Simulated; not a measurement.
## Geometry relaxation of SrNi2As2 (part 1 of 3)

- system: SrNi2As2 (I4/mmm, 5 atoms in the cell)
- method: DFT r2SCAN, scalar-relativistic, plane waves, PAW, no spin polarisation

The structure was built on a prototype by a generator; it need not be a known phase. Figures and captions count atoms from 1; the log counts them from 0 in places.

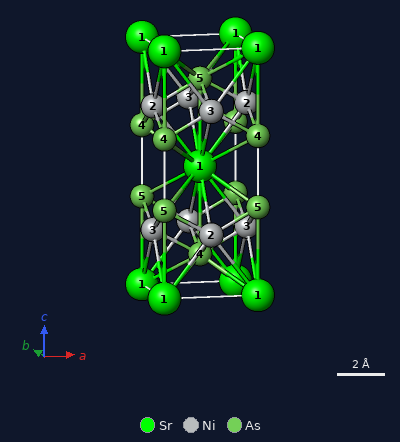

The structure as given in the input (ball-and-stick view of the cell 2 times as large as that of the calculation, set on its symmetry axes, seen slightly off an axis; atoms are numbered from 1 in the order of the input).

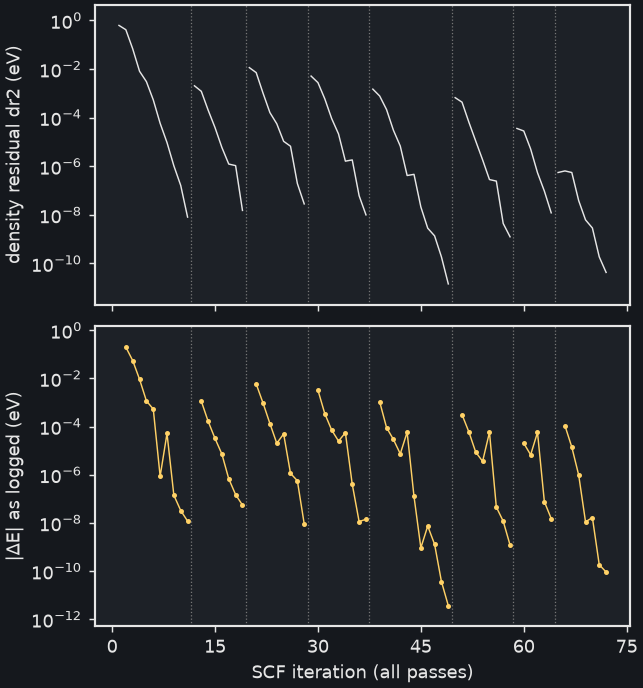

Convergence of the self-consistent field: density residual dr2 and size of the energy change against the SCF iteration. The dotted lines part the SCF passes of the relaxation: geometry steps, rejected trials and re-solves on a re-selected basis. The 8 passes take 6 to 12 iterations each, 72 in all.

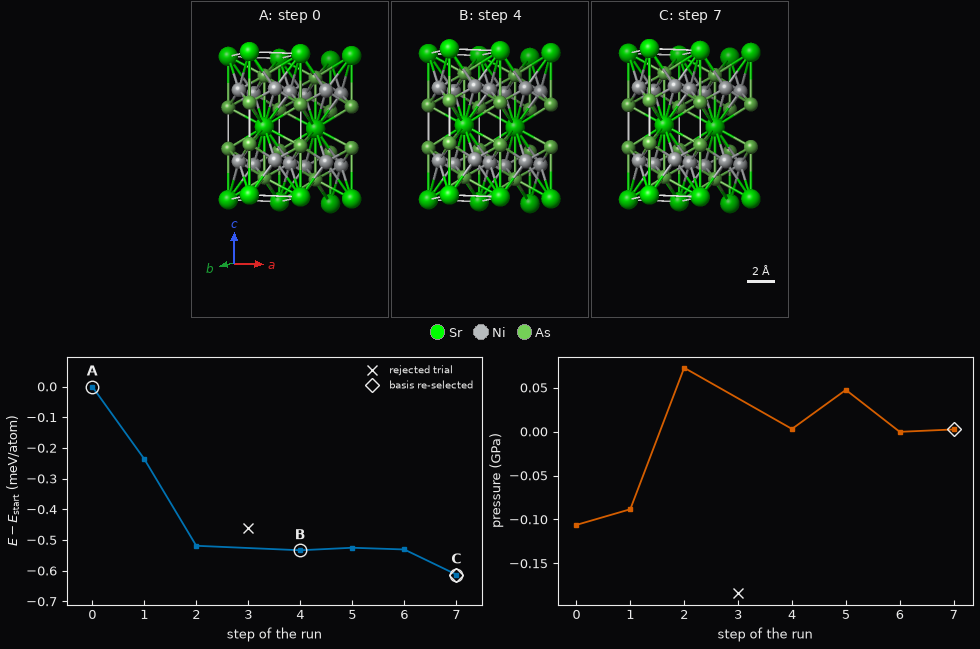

Frames of the relaxation (ball-and-stick view of the cell 2 times as large as that of the calculation, set on its symmetry axes, repeated 2 × 1 × 1, seen at an oblique angle) above the curves, on which the letters mark them (the first geometry is step 0 here and step 1 in the log).

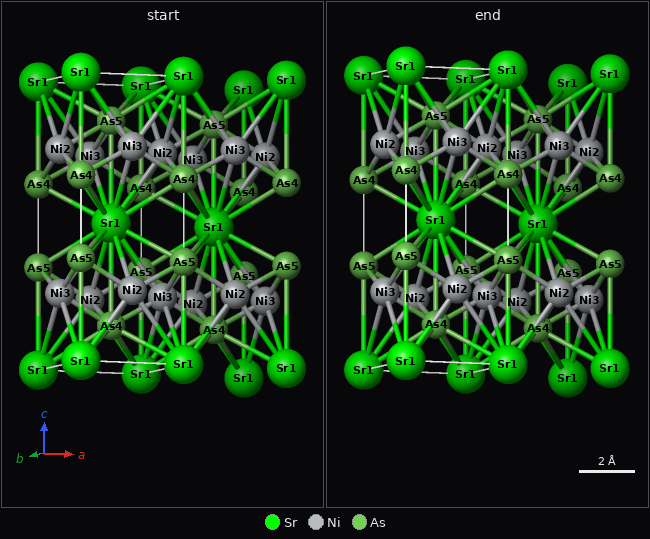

Before (left) and after (right) the relaxation, at one scale (ball-and-stick view of the cell 2 times as large as that of the calculation, set on its symmetry axes, repeated 2 × 1 × 1, seen at an oblique angle). Over 6 geometry steps the energy falls by 0.5 meV per atom. Largest force component: 0.025 eV/Å at the start, 0.00018 eV/Å at the end. Pressure: −0.11 GPa at the start and 0.00 GPa at the end. The line search rejected the trial step at point 3 (counted from 0) and went back. The largest moves relative to the cell, 0.012 Å, are those of As4 and As5. Sr and Ni stay in place. Cell: a = b 4.111 → 4.082 Å (−0.7 %), c 10.696 → 10.932 Å (+2.2 %). Volume +0.8 %. Among the contacts that change: Sr1–As4 3.806 → 3.877 Å, Sr1–Ni2 3.373 → 3.411 Å, Ni2–As4 2.346 → 2.340 Å. The space group stays I4/mmm (No. 139). A last SCF at the same geometry on a re-selected plane-wave basis shifts the energy by −0.1 meV per atom. (Atoms are counted from 1 in the order of the input.)

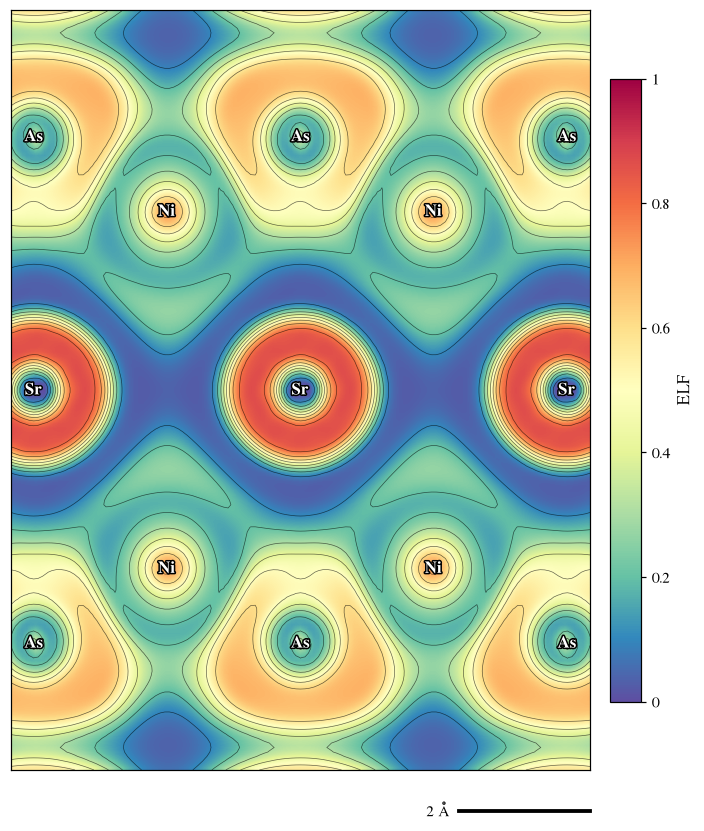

ELF on the (010) plane of the conventional cell. The section cuts through Sr, Ni and As sites. Ni–As (2.34 Å): the ELF is about 0.45 at the midpoint. Sr–Ni (3.41 Å): the ELF is about 0.10 at the midpoint; no shared electron pair. The strong features right at Sr and Ni lie inside the PAW spheres (semicore, d or f shells) and say nothing about bonding. Core electrons are frozen (PAW), so the fields are smoothed inside the atomic spheres.

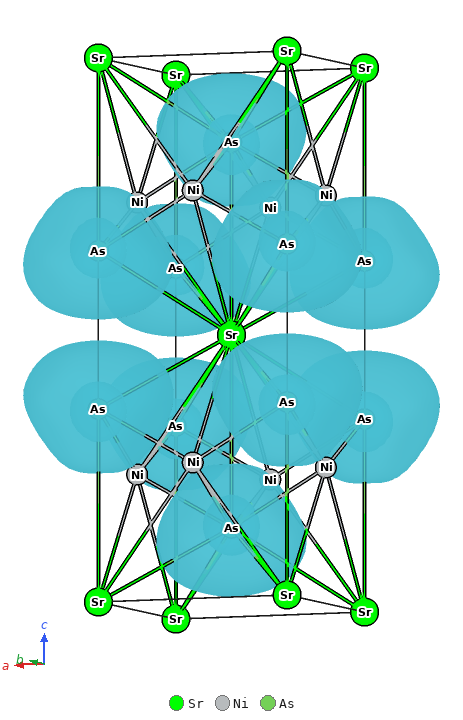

Isosurface of the ELF at 0.45 (cyan), seen at an oblique angle. Only the valence region is drawn (cores and ρ < 0.01 e/Å³ removed). Sticks mark near contacts. The outline is the cell set on symmetry axes. Profiles from the grid: Ni–As (2.34 Å): the ELF is about 0.45 at the midpoint. Sr–As (3.29 Å): the ELF peaks at about 0.70 in the valence shell of As, 1.1 Å from its nucleus, and drops to about 0.05 between the two atoms; no shared pair; the contact is polar.

The input and output of the run follow.

### Input
```yaml
crystal:
  lattice:
    - [-2.0555511861, 2.0555511861, 5.3479647383]
    - [2.0555511861, -2.0555511861, 5.3479647383]
    - [2.0555511861, 2.0555511861, -5.3479647383]
  atoms:
    - { symbol: Sr, position: [0.0, 0.0, 0.0] }
    - { symbol: Ni, position: [0.25, 0.75, 0.5] }
    - { symbol: Ni, position: [0.75, 0.25, 0.5] }
    - { symbol: As, position: [0.6441948813, 0.6441948813, 0.0] }
    - { symbol: As, position: [0.3558051187, 0.3558051187, 0.0] }
basis:
  ecutwfc: 500
kpoints:
  mp_grid: { grid: [12, 12, 12] }
hamiltonian:
  xc: r2scan
scf:
  occupations: { method: gaussian, width: 0.1 }
output:
  forces: true
  stress: true
  eigenvalues: true
  write_density: true
  write_potential: true
  elf: true
  volumetric_format: npy
relax:
  adjacent_minimum: "off"
  f_tol: 0.005
  max_steps: 80
  cell: { stress_tol: 0.05 }
```

Run as:
```bash
dft run input.yaml --threads 2 --pin off --max-ram 5120MiB --backend cpu --events-out ev --progress --plain --runs-dir out
```

### The program's output
```
Engine: dft, x86_64-unknown-linux-gnu
Pseudopotentials: kind: paw
Pseudopotential: Sr, paw, valence charge 10, recommended cutoff 500 eV (meta_gga), Sr.paw
Pseudopotential: Ni, paw, valence charge 18, recommended cutoff 500 eV (meta_gga), Ni.paw
Pseudopotential: As, paw, valence charge 15, recommended cutoff 500 eV (meta_gga), As.paw
Functional definition: r2SCAN
  parameter k0 = 0.174
  parameter k1 = 0.065
  parameter a1 = 4.9479
  exchange = r2scan_x(k0 = k0, k1 = k1, a1 = a1)
  correlation = r2scan_c
Crystal: 5 atoms, lattice volume = 90.387 Å³
Basis set: ecut = 500 eV, 2315 PW (Γ), exchange–correlation on 180×180×180 points (64 copies of the dense FFT grid, shifted against one another)
Bands: 46, of which v1, the nominal top of the filled ones, is band 38 counted from 1 (37 counted from 0)
Symmetry: 16 space group operations
Space group: I4/mmm (ITA 139), of the structure as read, at distance tolerance 4.5e-5 Å
k-points: 163 of 1728
Non-local potential: Sr, projectors of the file, l = 0: 3, l = 1: 2, l = 2: 2
Non-local potential: Ni, projectors of the file, l = 0: 3, l = 1: 2, l = 2: 3, l = 3: 1
Non-local potential: As, projectors of the file, l = 0: 2, l = 1: 2, l = 2: 3, l = 3: 1
PAW form: soft (Blöchl's): semilocal exchange-correlation on the pseudo side does not see the compensation charge
PAW frozen core: Sr, regenerated for the run's functional (the file was generated under x = pbe(κ = 0.804, μ = 0.2195149727645171), c = pbe(β = 0.06672455060314922))
PAW frozen core: Ni, regenerated for the run's functional (the file was generated under x = pbe(κ = 0.804, μ = 0.2195149727645171), c = pbe(β = 0.06672455060314922))
PAW frozen core: As, regenerated for the run's functional (the file was generated under x = pbe(κ = 0.804, μ = 0.2195149727645171), c = pbe(β = 0.06672455060314922))
PAW one-centre angular grid: Sr, 302 points (default); XC on 160 Gauss nodes
PAW one-centre angular grid: Ni, 590 points (default); XC on 160 Gauss nodes
PAW one-centre angular grid: As, 590 points (default); XC on 160 Gauss nodes
Initial density: superposition of atomic densities (neutral atoms: chi_scale 0, normalization atom), corrected by the library's trained network
Initial wavefunctions: pseudopotential atomic-orbital guess
Functional: x = r2scan, c = r2scan; τ floored in thin density (d = 2e-4 eV/Å³)
SCF iter   1: F=—  HF=-24978.378804 eV  |F-HF|=—  |Δ(HF+E_count)|=         —  Δρ=2.69e-2  dr2=6.22e-1  dr2_τ=1.04e-1  ethr=1.77e-3  ⟨swp⟩=7.5  Hψ=31730  notcnv=0  defer=90
preconditioner: auto → Kerker (q_TF=auto, 2.651 Å⁻¹)  [metal: Δε(μ)=0.012 eV  Ē_g=10.006 eV  σ=0.100 eV  W_gap=0.07  n_scr=32 (ndim 8)  ℏωp=24.1 eV  f_vac=0.002  D(μ)=2.65/eV (n_scr^D=14)]
SCF iter   2: F=—  HF=-24978.577566 eV  |F-HF|=—  |Δ(HF+E_count)|=   1.99e-1  Δρ=2.69e-2  dr2=4.14e-1  dr2_τ=3.77e-3  ethr=8.19e-4  ⟨swp⟩=3.0  Hψ=12496  notcnv=0  defer=421
SCF iter   3: F=—  HF=-24978.522366 eV  |F-HF|=—  |Δ(HF+E_count)|=   5.52e-2  Δρ=7.61e-3  dr2=6.79e-2  dr2_τ=2.31e-4  ethr=5.45e-4  ⟨swp⟩=2.2  Hψ=9902  notcnv=0  defer=421
SCF iter   4: F=—  HF=-24978.513206 eV  |F-HF|=—  |Δ(HF+E_count)|=   9.16e-3  Δρ=2.03e-3  dr2=8.07e-3  dr2_τ=9.36e-5  ethr=8.93e-5  ⟨swp⟩=1.0  Hψ=8808  notcnv=0  defer=420
SCF iter   5: F=—  HF=-24978.512046 eV  |F-HF|=—  |Δ(HF+E_count)|=   1.16e-3  Δρ=1.70e-3  dr2=3.02e-3  dr2_τ=3.45e-5  ethr=1.06e-5  ⟨swp⟩=2.1  Hψ=9299  notcnv=0  defer=420
SCF iter   6: F=—  HF=-24978.511515 eV  |F-HF|=—  |Δ(HF+E_count)|=   5.31e-4  Δρ=8.15e-4  dr2=5.37e-4  dr2_τ=3.29e-6  ethr=3.97e-6  ⟨swp⟩=2.0  Hψ=9785  notcnv=0  defer=420
SCF iter   7: F=—  HF=-24978.511514 eV  |F-HF|=—  |Δ(HF+E_count)|=   8.58e-7  Δρ=2.62e-4  dr2=5.83e-5  dr2_τ=3.48e-7  ethr=7.07e-7  ⟨swp⟩=1.4  Hψ=7249  notcnv=0  defer=420
SCF iter   8: F=—  HF=-24978.511566 eV  |F-HF|=—  |Δ(HF+E_count)|=   5.17e-5  Δρ=1.31e-4  dr2=9.46e-6  dr2_τ=2.68e-8  ethr=7.68e-8  ⟨swp⟩=2.5  Hψ=13189  notcnv=0  defer=421
SCF iter   9: F=—  HF=-24978.511566 eV  |F-HF|=—  |Δ(HF+E_count)|=   1.40e-7  Δρ=4.15e-5  dr2=1.04e-6  dr2_τ=1.29e-8  ethr=1.25e-8  ⟨swp⟩=2.6  Hψ=10736  notcnv=0  defer=421
SCF iter  10: F=—  HF=-24978.511566 eV  |F-HF|=—  |Δ(HF+E_count)|=   3.25e-8  Δρ=1.07e-5  dr2=1.62e-7  dr2_τ=5.78e-10  ethr=1.37e-9  ⟨swp⟩=2.0  Hψ=10089  notcnv=0  defer=421
SCF iter  11: F=-24978.511566 eV  HF=-24978.511566 eV  |F-HF|=5.44e-9  |Δ(HF+E_count)|=   1.18e-8  Δρ=3.13e-6  dr2=8.09e-9  dr2_τ=9.17e-11  ethr=1.32e-10  ⟨swp⟩=15.6  Hψ=58588  notcnv=0
SCF 1 converged in 11 iterations: F = -24978.511566 eV  dr2 = 8.09e-9
  greatest PAW one-centre occupation: 1.001 electrons in one spin orbital (limit 2), on the Ni atom at site 2 (counted from 0), in its partial waves of l = 1
relax step   1: F+E_penalty+E_count = -24978.51156610 eV  Δ(F+E_penalty+E_count) = +0.000e0 eV  max|allowed force component| = 2.475e-2 eV/Å  Δτ_max = 0.0000 Å  P = -0.106 GPa  Ω = 90.387 Å³  (11 SCF iters, dr2 threshold 1.00e-7 eV, accepted)
Crystal: 5 atoms, lattice volume = 90.560 Å³
Initial density: handed on by an earlier stage of this run
Initial wavefunctions: those handed on with the density
iter 1 solved again at ethr=2.59e-6 eV; its pass at ethr=3.10e-3 eV (dr2=1.97e-3 eV) is discarded
```

Time and hardware: a run of the r2SCAN cell relaxation behind this (5 atoms in its input) took 19 min of wall time on 2 threads of Intel Xeon at 2.5 GHz (Skylake/Cascade Lake), with a peak memory of 1.4 GiB. The host was shared, and the program was a development build.
